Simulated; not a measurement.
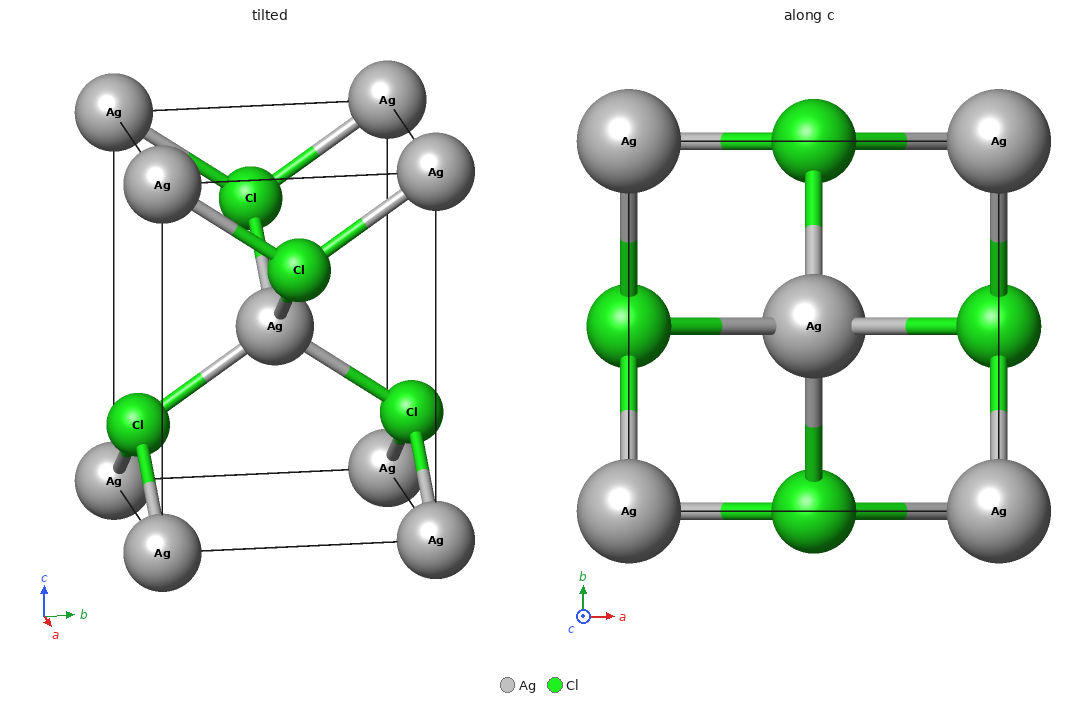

Ball-and-stick drawing of the structure, looking slightly off an axis and along the c axis. The lines enclose the conventional unit cell; boundary atoms appear with their images.

AgCl, space group I-4m2 (No. 119), a = 4.233 Å, b = 4.233 Å, c = 5.819 Å, α = 90.00°, β = 90.00°, γ = 90.00°. Starting structure: a structure type filled with these elements by a generator (whether the compound takes this form wasn't checked). The cell was then strained or its atoms displaced on purpose. The program was used for an electronic-structure calculation on it.

This one geometry was computed with an electronic-structure code (DFT, plane waves, PAW) at three levels of theory: PBE, r2SCAN and HSE06. It was relaxed with r2SCAN and then strained.

> How does the band gap change with the level of theory?

PBE: a gap of 1.19 eV, direct; r2SCAN: a gap of 1.59 eV, direct; HSE06: a gap of 2.65 eV, direct.

> Collect the results in a table.

| level | cutoff (eV) | k-mesh of the run's cell | gap (eV) | pressure (GPa) |
| --- | --- | --- | --- | --- |
| PBE | 420 | 8×8×8 | 1.19 | 2.3 |
| r2SCAN | 500 | 8×8×8 | 1.59 | 1.1 |
| HSE06 | 420 | 6×6×6 | 2.65 | 2.2 |

Gaps are taken on the k-mesh, the band path or extra points of each run.

Wall-clock times with 2 atoms in the input: PBE single point, 2.5 s; r2SCAN single point, 6.4 s; HSE06 single point, 61 s. They ran on 4 threads (processor not recorded). The times give a sense of scale, and aren't a controlled comparison. The program was a development build.
